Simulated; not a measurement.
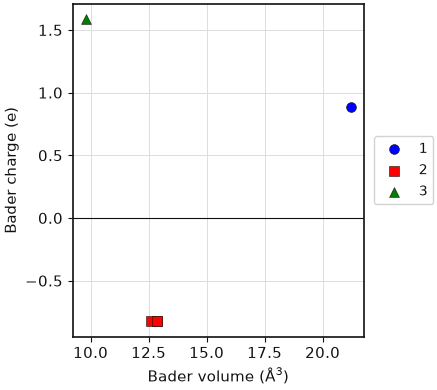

Bader charges of the atoms (positive: electrons lost), against the volumes of their basins.

System: RbVF3, space group P1, 5 atoms in the cell, a distorted cell; a = 4.05 Å, b = 4.18 Å, c = 4.10 Å, α = 90.86°, β = 91.51°, γ = 89.96°.

Method: DFT with r2SCAN, PAW plane waves, spin-polarised, 5×4×5 k mesh, Fermi-Dirac smearing of 0.1 eV.

Which number is which element?

Answer. 1 is Rb; 2 is F; 3 is V. The Bader charges are V +1.59 e, Rb +0.89 e and F −0.83 e.

The atoms aren't at rest in this cell (largest force 3.2 eV/Å), so the relaxed material can differ. The cell is at 9 GPa in this functional.

Timing: the run behind this (5 atoms in its input) needed 47 s (wall time) on one thread (processor not recorded). The program was a development build.
